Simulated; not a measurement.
Geometry relaxation of Ru

Ru (1 atom in the cell), computed with DFT, PBE, PAW with the program's default frozen-core files, scalar-relativistic, no spin polarisation.

The structure was built on a prototype by a generator; it need not be a known phase. Its volume is 0.89 times that of the source entry. It belongs to a series of runs on one base structure; here: fcc relaxed under pressure, PAW files. Figures and captions count atoms from 1; the log counts them from 0 in places.

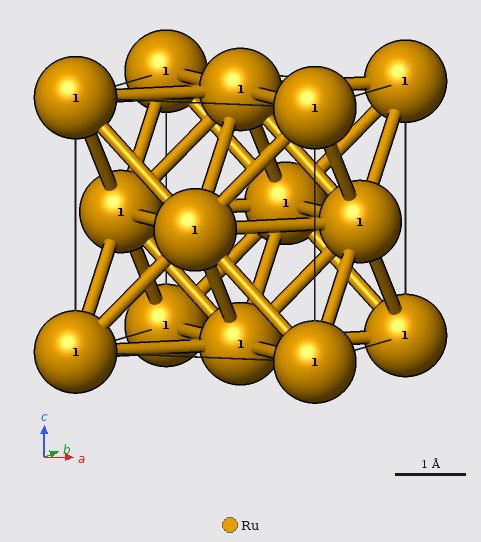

**Figure 1.** The structure as given in the input (ball-and-stick view of the cell 4 times as large as that of the calculation, set on its symmetry axes, seen slightly off an axis; atoms are numbered from 1 in the order of the input).

### Key numbers

```tsv
quantity	value
outcome	converged
space group (tolerance 0.01 Å)	Fm-3m (225)
electrons treated	16
free energy	−5878.3878 eV
Fermi energy	26.406 eV
pressure	48.00 GPa
final volume	12.30 Å³
largest force (length of the vector) at the end	under 0.001 eV/Å
final cell	a = 2.591 Å, b = 2.591 Å, c = 2.591 Å, α = 60.00°, β = 60.00°, γ = 60.00°
hardware	2 threads of Arm Neoverse V1, 24 GiB of memory available, shared host
wall time	4.5 s (CPU time 8.6 s)
peak memory	0.3 GiB
```

The cell was relaxed to the target pressure of the input; what is minimised is then the enthalpy E + pV.

### Input
```yaml
crystal:
  lattice:
    - [0.0, 1.8318115013, 1.8318115013]
    - [1.8318115013, 0.0, 1.8318115013]
    - [1.8318115013, 1.8318115013, 0.0]
  atoms:
    - { symbol: Ru, position: [0.0, 0.0, 0.0] }
kpoints:
  mp_grid: { grid: [18, 18, 18] }
scf:
  occupations: { method: fermi_dirac, width: 0.1 }
hamiltonian:
  xc: pbe
  pseudopotentials: { kind: paw }
output:
  forces: true
  stress: true
  eigenvalues: true
  write_density: true
  write_potential: true
  elf: true
  volumetric_format: npy
relax:
  f_tol: 0.005
  max_steps: 40
  cell: { p_target: 48.0, stress_tol: 0.03 }
```

Command:
```bash
dft run input.yaml --threads 2 --pin off --max-ram 5120MiB --backend cpu --events-out ev --progress --plain --runs-dir out
```

### Log
```
Engine: dft, aarch64-unknown-linux-gnu
Pseudopotentials: kind: paw
Pseudopotential: Ru, paw, valence charge 16, recommended cutoff 420 eV (normal), Ru.paw
Functional definition: PBE
  parameter kappa = 0.804
  parameter beta = 0.06672455060314922
  exchange = pbe_x(kappa = kappa, mu = beta*pi^2/3)
  correlation = pbe_c(beta = beta)
Crystal: 1 atoms, lattice volume = 12.293 Å³
Basis set: ecut = 420 eV, 259 PW (Γ), exchange–correlation on 36×36×36 points (8 copies of the dense FFT grid, shifted against one another)
Bands: 12, of which v1, the nominal top of the filled ones, is band 8 counted from 1 (7 counted from 0)
Symmetry: 48 space group operations
Space group: Fm-3m (ITA 225), of the structure as read, at distance tolerance 2.3e-5 Å
k-points: 195 of 5832
Non-local potential: Ru, projectors of the file, l = 0: 3, l = 1: 2, l = 2: 2, l = 3: 1
PAW form: soft (Blöchl's): semilocal exchange-correlation on the pseudo side does not see the compensation charge
PAW one-centre angular grid: Ru, 590 points (default); XC on 64 Gauss nodes
Initial density: superposition of atomic densities (neutral atoms: chi_scale 0, normalization atom), corrected by the library's trained network
Initial wavefunctions: pseudopotential atomic-orbital guess
Functional: x = pbe(κ = 0.804, μ = 0.2195149727645171), c = pbe(β = 0.06672455060314922)
SCF iter   1: F=—  HF=-5878.387707 eV  |F-HF|=—  |Δ(HF+E_count)|=         —  Δρ=7.16e-3  dr2=1.16e-3  ethr=1.77e-3  ⟨swp⟩=5.1  Hψ=13093  notcnv=0
preconditioner: auto → none  [metal: Δε(μ)=0.067 eV  Ē_g=12.684 eV  σ=0.100 eV  W_gap=0.16  n_scr=0 (ndim 8)  ℏωp=30.0 eV  f_vac=0.000  D(μ)=0.84/eV (n_scr^D=14)]
SCF iter   2: F=—  HF=-5878.386876 eV  |F-HF|=—  |Δ(HF+E_count)|=   8.31e-4  Δρ=3.43e-3  dr2=2.49e-4  ethr=7.23e-6  ⟨swp⟩=2.2  Hψ=5167  notcnv=0
SCF iter   3: F=—  HF=-5878.386900 eV  |F-HF|=—  |Δ(HF+E_count)|=   2.36e-5  Δρ=3.24e-4  dr2=1.00e-5  ethr=1.55e-6  ⟨swp⟩=2.4  Hψ=3443  notcnv=0
SCF iter   4: F=—  HF=-5878.386897 eV  |F-HF|=—  |Δ(HF+E_count)|=   2.70e-6  Δρ=2.23e-4  dr2=4.96e-6  ethr=6.27e-8  ⟨swp⟩=2.0  Hψ=3921  notcnv=0
iter 5 did not close the SCF: its close was put off for the readings that it lacked (scf_convergence_deferred on its scf_iter line)
SCF iter   5: F=-5878.386895 eV  HF=-5878.386895 eV  |F-HF|=1.61e-8  |Δ(HF+E_count)|=   1.81e-6  Δρ=2.54e-5  dr2=3.33e-8  ethr=3.10e-8  ⟨swp⟩=2.5  Hψ=3525  notcnv=0
SCF iter   6: F=-5878.386895 eV  HF=-5878.386895 eV  |F-HF|=1.73e-11  |Δ(HF+E_count)|=   4.23e-9  Δρ=2.61e-6  dr2=2.18e-10  ethr=2.08e-10  ⟨swp⟩=5.0  Hψ=12859  notcnv=0
SCF 1 converged in 6 iterations: F = -5878.386895 eV  dr2 = 2.18e-10
  greatest PAW one-centre occupation: 0.998 electrons in one spin orbital (limit 2), on the Ru atom at site 0 (counted from 0), in its partial waves of l = 0
relax step   1: F+E_penalty+E_count = -5878.38689509 eV  Δ(F+E_penalty+E_count) = +0.000e0 eV  max|allowed force component| = 0.000e0 eV/Å  Δτ_max = 0.0000 Å  P = +48.124 GPa  Ω = 12.293 Å³  (6 SCF iters, dr2 threshold 1.00e-7 eV, accepted)
Crystal: 1 atoms, lattice volume = 12.300 Å³
Initial density: handed on by an earlier stage of this run
Initial wavefunctions: those handed on with the density
iter 1 solved again at ethr=2.57e-10 eV; its pass at ethr=3.10e-3 eV (dr2=4.10e-8 eV) is discarded
SCF iter   1: F=—  HF=-5878.388748 eV  |F-HF|=—  |Δ(HF+E_count)|=         —  Δρ=2.93e-5  dr2=4.21e-8  ethr=2.57e-10  ⟨swp⟩=2.2  Hψ=15604  notcnv=0
preconditioner: auto → none  [metal: Δε(μ)=0.073 eV  Ē_g=12.679 eV  σ=0.100 eV  W_gap=0.18  n_scr=0 (ndim 8)  ℏωp=29.9 eV  f_vac=0.000  D(μ)=0.85/eV (n_scr^D=14)]
SCF iter   2: F=-5878.388745 eV  HF=-5878.388745 eV  |F-HF|=4.79e-9  |Δ(HF+E_count)|=   3.17e-6  Δρ=1.51e-5  dr2=8.16e-9  ethr=2.41e-10  ⟨swp⟩=5.0  Hψ=11723  notcnv=0
SCF 2 converged in 2 iterations: F = -5878.388745 eV  dr2 = 8.16e-9
relax step   2: F+E_penalty+E_count = -5878.38874487 eV  Δ(F+E_penalty+E_count) = -1.850e-3 eV  max|allowed force component| = 0.000e0 eV/Å  Δτ_max = 0.0000 Å  P = +47.863 GPa  Ω = 12.300 Å³  energy of the carried Pulay correction = -4.047e-6 eV  (2 SCF iters, dr2 threshold 3.85e-8 eV, rejected (line search))
Crystal: 1 atoms, lattice volume = 12.296 Å³
iter 1 solved again at ethr=1.56e-11 eV; its pass at ethr=3.10e-3 eV (dr2=2.50e-9 eV) is discarded
SCF iter   1: F=—  HF=-5878.387779 eV  |F-HF|=—  |Δ(HF+E_count)|=         —  Δρ=6.24e-6  dr2=4.25e-9  ethr=1.56e-11  ⟨swp⟩=3.1  Hψ=17159  notcnv=0
preconditioner: auto → none  [metal: Δε(μ)=0.073 eV  Ē_g=12.682 eV  σ=0.100 eV  W_gap=0.18  n_scr=0 (ndim 8)  ℏωp=30.0 eV  f_vac=0.000  D(μ)=0.84/eV (n_scr^D=14)]
SCF iter   2: F=—  HF=-5878.387776 eV  |F-HF|=—  |Δ(HF+E_count)|=   3.18e-6  Δρ=1.37e-6  dr2=1.11e-10  ethr=1.56e-11  ⟨swp⟩=2.1  Hψ=3698  notcnv=0
SCF iter   3: F=—  HF=-5878.387776 eV  |F-HF|=—  |Δ(HF+E_count)|=  2.36e-11  Δρ=5.45e-7  dr2=8.54e-12  ethr=1.00e-12  ⟨swp⟩=5.0  Hψ=8783  notcnv=0
SCF iter   4: F=-5878.387776 eV  HF=-5878.387776 eV  |F-HF|=9.09e-13  |Δ(HF+E_count)|=    0.00e0  Δρ=2.20e-8  dr2=2.73e-14  ethr=1.00e-12  ⟨swp⟩=4.2  Hψ=7963  notcnv=0
SCF 3 converged in 4 iterations: F = -5878.387776 eV  dr2 = 2.73e-14
relax step   3: F+E_penalty+E_count = -5878.38777612 eV  Δ(F+E_penalty+E_count) = -8.810e-4 eV  max|allowed force component| = 0.000e0 eV/Å  Δτ_max = 0.0000 Å  P = +48.000 GPa  Ω = 12.296 Å³  energy of the carried Pulay correction = -1.925e-6 eV  (4 SCF iters, accepted)
Initial wavefunctions: pseudopotential atomic-orbital guess (no wavefunctions were taken with the density)
iter 1 solved again at ethr=1.83e-7 eV; its pass at ethr=3.10e-3 eV (dr2=2.92e-5 eV) is discarded
SCF iter   1: F=—  HF=-5878.387780 eV  |F-HF|=—  |Δ(HF+E_count)|=         —  Δρ=7.62e-7  dr2=5.57e-11  ethr=1.83e-7  ⟨swp⟩=3.3  Hψ=19384  notcnv=0
eigensolver tolerance schedule: the retry pair's looser diagonalisation over-reported the residual by 524746.69 of it (diagonalisation noise at an unbounded share of the residual, at the tolerance the schedule requests for it); recorded, not acted on — ethr = c·dr2/N_el stays at c = 1.0e-1
SCF iter   2: F=—  HF=-5878.387776 eV  |F-HF|=—  |Δ(HF+E_count)|=   4.07e-6  Δρ=6.37e-7  dr2=4.66e-11  ethr=1.00e-12  ⟨swp⟩=3.3  Hψ=5236  notcnv=0
SCF iter   3: F=—  HF=-5878.387776 eV  |F-HF|=—  |Δ(HF+E_count)|=  1.00e-11  Δρ=3.20e-7  dr2=1.05e-11  ethr=1.00e-12  ⟨swp⟩=1.0  Hψ=2340  notcnv=0
SCF iter   4: F=—  HF=-5878.387776 eV  |F-HF|=—  |Δ(HF+E_count)|=  4.55e-12  Δρ=2.03e-7  dr2=3.98e-12  ethr=1.00e-12  ⟨swp⟩=1.0  Hψ=2340  notcnv=0
SCF iter   5: F=-5878.387776 eV  HF=-5878.387776 eV  |F-HF|=9.09e-13  |Δ(HF+E_count)|=    0.00e0  Δρ=1.25e-7  dr2=1.46e-12  ethr=1.00e-12  ⟨swp⟩=4.0  Hψ=7529  notcnv=0
SCF 4 converged in 5 iterations: F = -5878.387776 eV  dr2 = 1.46e-12
relax step   4: F+E_penalty+E_count = -5878.38777612 eV  Δ(F+E_penalty+E_count) = +1.819e-12 eV  max|allowed force component| = 0.000e0 eV/Å  Δτ_max = 0.0000 Å  P = +48.000 GPa  Ω = 12.296 Å³  stress off target by 1.62e-4 GPa  SCF on the basis re-selected at this cell (its energy is not comparable with the rows above)  (5 SCF iters)
```

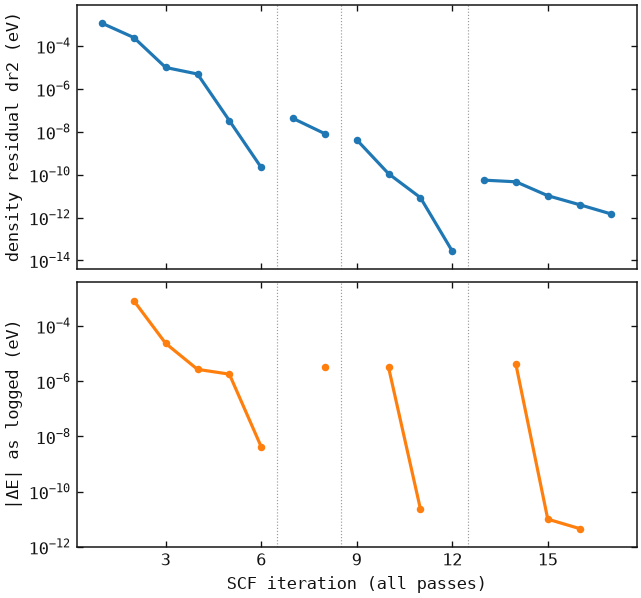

**Figure 2.** Convergence of the self-consistent field: density residual dr2 and size of the energy change against the SCF iteration. The dotted lines part the SCF passes of the relaxation: geometry steps, rejected trials and re-solves on a re-selected basis. The passes take 6, 2, 4 and 5 iterations.

```
basis re-selected at this cell: Δ(F+E_penalty+E_count) = +1.819e-12 eV, ΔP = +0.000 GPa vs the last step (what re-selecting the basis moved, of the pressure what is left beyond the Pulay correction that the steps carried, after the strain that the cell walked since its last selection, with what the two solves' SCF thresholds leave and, on support functions, any second-order correction that the steps lacked; it is no measure of the basis error at this ecutwfc). This SCF's stress stands 1.62e-4 GPa from its target on what of the cell is left free (relax.cell.stress_tol is 3.00e-2 GPa) and its largest allowed force component is 0.00e0 eV/Å (relax.f_tol is 5.00e-3 eV/Å): within both
SCF converged after 5 iterations
Free energy (F): -5878.387776 eV
Harris-Foulkes:  -5878.387776 eV  (|F-HF|=9.09e-13)
Internal energy: -5878.359177 eV  (E = F + TS)
E sigma→0 (E₀):  -5878.373477 eV
Entropy (-TS):   -0.028599 eV (-28.599 meV/atom)
Fermi energy:    26.405719 eV
--- Per-component energies (eV) ---
  E_band       = -9.621981
  E_kinetic    = 519.448555
  E_local      = -1154.356283  (includes V_loc(G=0)·N_el)
  E_nonlocal   = 343.821223
  E_hartree    = 372.718273
  E_xc         = -192.361952
  E_vxc        = -241.694862  (∫ρ·V_xc dr)
  E_paw        = -3461.186415  (= ΣΔE_a)
  E_vpaw       = -222.276935  (= ΣTr[D̂ρ^β])
  E_aug_tail   = -0.000189  (compensation charges beyond the density's cutoff)
  E_ewald      = -2306.442389
  E_smearing   = -0.028599  (= −TS)
  E_closure    = 0.000000  (closes the sum)
  Σ components = -5878.387776   (vs F -5878.387776, Δ=0.00e0)
--- Forces (eV/Å), atoms counted from 1 ---
  atom   1  Ru    -0.00000000     0.00000000    -0.00000000
  max |Σ_I F_I| component: 1.97e-31 eV/Å
--- Stress (GPa, compression-positive) ---
       48.000162      -0.000000      -0.000000
       -0.000000      48.000162      -0.000000
       -0.000000      -0.000000      48.000162
  P = ⅓ Tr σ = 48.0002 GPa (480.002 kbar)
--- Band table (eV; the first three rows and the last of 195) ---
  k-point 0: bands = ["-46.8216", "-15.9800", "-15.9800", "-15.9800", "17.9605", "23.4290", "23.4290", "23.4290", "26.2862", "26.2862", "41.1303", "47.2565"]
  k-point 1: bands = ["-46.8135", "-16.0272", "-15.9860", "-15.9860", "18.1071", "23.3469", "23.4934", "23.4934", "26.2413", "26.2413", "41.3872", "46.6367"]
  k-point 2: bands = ["-46.7902", "-16.1622", "-16.0032", "-16.0032", "18.5217", "23.1451", "23.6613", "23.6613", "26.1420", "26.1420", "42.0918", "45.3380"]
  k-point 194: bands = ["-46.4575", "-17.0226", "-16.8745", "-16.5339", "20.6786", "21.9134", "23.1329", "25.9199", "29.0967", "37.2032", "38.5982", "39.6411"]
--- Relaxed structure (3 steps of the walk, 2 accepted, 1 SCFs on fresh bases) ---
  F+E_penalty+E_count = -5878.38777612 eV   max|allowed force component| = 0.000e0 eV/Å   (the final SCF, on the basis selected at the relaxed cell)
  cell:  # Å, volume = 12.2964 Å³
    - [1.019074406579118e-34, 1.8319576853497141, 1.8319576853497141]
    - [1.8319576853497141, 0.0, 1.8319576853497141]
    - [1.8319576853497141, 1.8319576853497141, 1.019074406579118e-34]
  atoms:
    - { symbol: Ru, position: [0.0, 0.0, 0.0] }
```

### File rho_z.tsv
```
# z_ang	rho[e/angstrom^3]
# format = dft-planar-average/11
# lattice	0.000000000	1.831957685	1.831957685
# lattice	1.831957685	0.000000000	1.831957685
# lattice	1.831957685	1.831957685	0.000000000
# sites	1
# site	44	0.000000000	0.000000000	0.000000000
0.000000	2.405987e0
0.143932	2.333201e0
0.287864	2.117960e0
0.431797	1.782446e0
0.575729	1.384893e0
0.719661	1.005925e0
0.863593	7.113861e-1
1.007525	5.269441e-1
1.151458	4.381628e-1
1.295390	4.137562e-1
1.439322	4.381628e-1
1.583254	5.269441e-1
1.727186	7.113861e-1
1.871118	1.005925e0
2.015051	1.384893e0
2.158983	1.782446e0
2.302915	2.117960e0
2.446847	2.333201e0
```

### File v_z.tsv
```
# z_ang	v_es[eV]	v_tot[eV]
# format = dft-planar-average/11
# xc	pbe
# density_cutoff_ev	1680
# datasets	Ru=:simpson_from_first_knot:soft
# lattice	0.000000000	1.831957685	1.831957685
# lattice	1.831957685	0.000000000	1.831957685
# lattice	1.831957685	1.831957685	0.000000000
# sites	1
# site	44	0.000000000	0.000000000	0.000000000
0.000000	-5.134861e0	-2.227180e1
0.143932	-4.193045e0	-2.120257e1
0.287864	-1.501060e0	-1.812179e1
0.431797	2.584624e0	-1.338727e1
0.575729	7.548482e0	-7.559700e0
0.719661	1.275076e1	-1.374841e0
0.863593	1.745902e1	4.292753e0
1.007525	2.099738e1	8.609610e0
1.151458	2.299005e1	1.109623e1
1.295390	2.357196e1	1.184659e1
1.439322	2.299005e1	1.109623e1
1.583254	2.099738e1	8.609610e0
1.727186	1.745902e1	4.292753e0
1.871118	1.275076e1	-1.374841e0
2.015051	7.548482e0	-7.559700e0
2.158983	2.584624e0	-1.338727e1
2.302915	-1.501060e0	-1.812179e1
2.446847	-4.193045e0	-2.120257e1
```

### Trajectory as extended XYZ (Å, eV, eV/Å), 4 frames, from step=1 to step=4
```
1
Lattice="0.0000 1.8318 1.8318 1.8318 0.0000 1.8318 1.8318 1.8318 0.0000" Properties=species:S:1:pos:R:3:forces:R:3 step=1 energy=-5878.38689 pressure_GPa=48.12
Ru    0.0000    0.0000    0.0000    0.0000   0.0000   0.0000
1
Lattice="0.0000 1.8321 1.8321 1.8321 0.0000 1.8321 1.8321 1.8321 0.0000" Properties=species:S:1:pos:R:3:forces:R:3 step=2 energy=-5878.38875 pressure_GPa=47.86 accepted=F
Ru    0.0000    0.0000    0.0000    0.0000   0.0000   0.0000
1
Lattice="0.0000 1.8320 1.8320 1.8320 0.0000 1.8320 1.8320 1.8320 0.0000" Properties=species:S:1:pos:R:3:forces:R:3 step=3 energy=-5878.38778 pressure_GPa=48.00
Ru    0.0000    0.0000    0.0000    0.0000   0.0000   0.0000
1
Lattice="0.0000 1.8320 1.8320 1.8320 0.0000 1.8320 1.8320 1.8320 0.0000" Properties=species:S:1:pos:R:3:forces:R:3 step=4 energy=-5878.38778 pressure_GPa=48.00
Ru    0.0000    0.0000    0.0000    0.0000   0.0000   0.0000
```

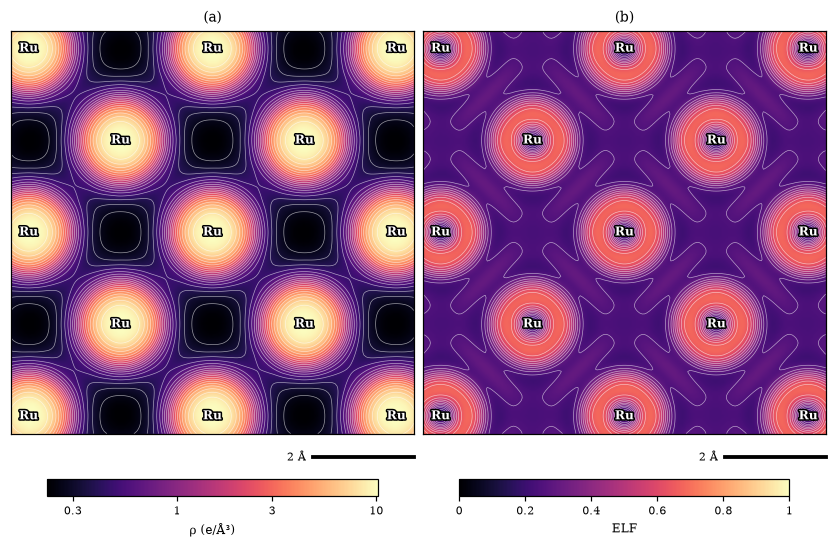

**Figure 3.** (a) valence charge density (pseudo); (b) ELF on the (001) plane of the conventional cell. Atoms in the plane: Ru. Ru–Ru (2.59 Å): ρ is about 0.48 e/Å³ halfway; the ELF is about 0.30 at the midpoint; no shared electron pair. Away from the nuclei the density in this plane falls to 0.22 e/Å³ at its lowest. The strong features right at Ru lie inside the PAW spheres (semicore, d or f shells) and say nothing about bonding. The fields are those of the smooth PAW valence density.

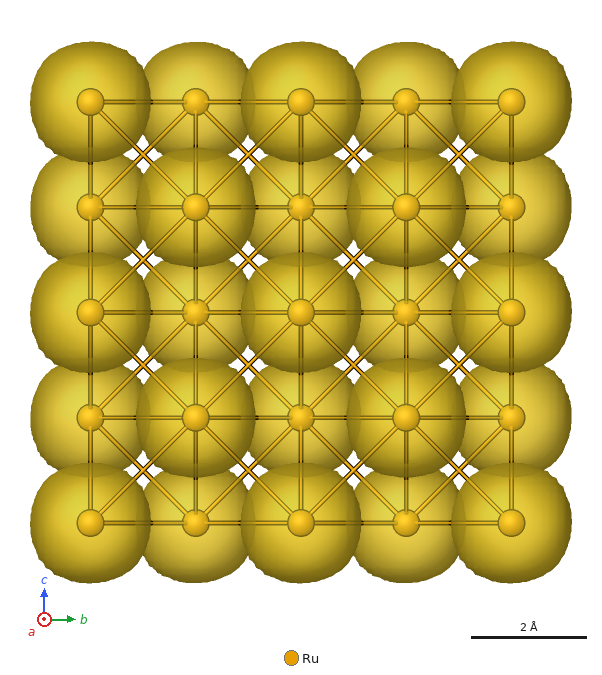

**Figure 4.** Isosurface of the valence pseudo-density at 0.6 e/Å³ (yellow), seen along the a axis. Sticks mark near contacts. The outline is the cell set on symmetry axes. At this value the density breaks into separate islands; it holds about 80 % of the electrons treated as valence (semicore included). It is pinched off along the Ru–Ru (2.59 Å) contacts. On the grid the lowest density along these lines, outside the cores, is 0.48 e/Å³ (Ru–Ru, 2.59 Å).
